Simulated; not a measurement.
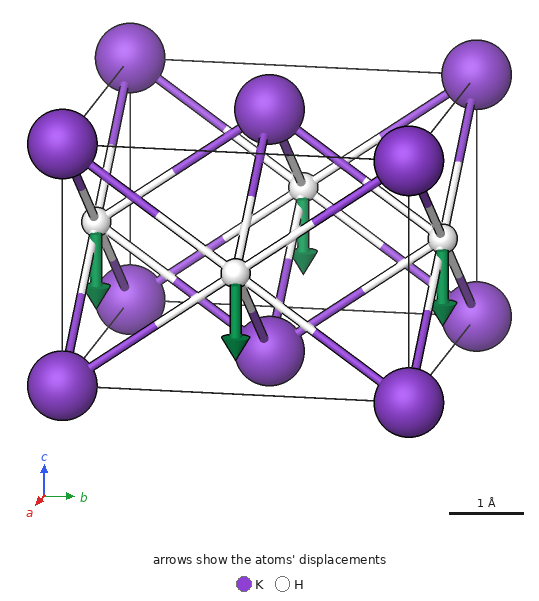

One vibrational mode of a crystal of KH (a generated structure) at the zone centre. Displacements are drawn as green arrows; their common scale and sign are arbitrary. Style: ball-and-stick. Shown: the conventional cell (2 times the calculation's cell), slightly off an axis. Lengths and directions refer to the drawn axes.

Computed with DFT PBE, scalar-relativistic, plane waves, PAW. (plane-wave cutoff 420 eV; k-point mesh 8 × 8 × 8; occupations fixed; no spin polarisation)

Frequencies are those without the non-analytic (LO–TO) term.

**Describe the mode and give its frequency.**

This is the B₁u mode at 366 cm⁻¹, optical level 2 of 3, counted from below, infrared-active by symmetry. The K atoms hardly move; the H sublattice moves as a whole against them, along c; the kinetic energy is shared as H 97 %, K 3 %. Its infrared intensity is 25 (D/Å)²/amu.

Run time: the PBE phonon run behind this needed 4.7 min of wall time on one thread of Intel Xeon 6975P-C (Granite Rapids), with a peak memory of 0.84 GiB. The host was shared, so the time is rough. The program was a development build.
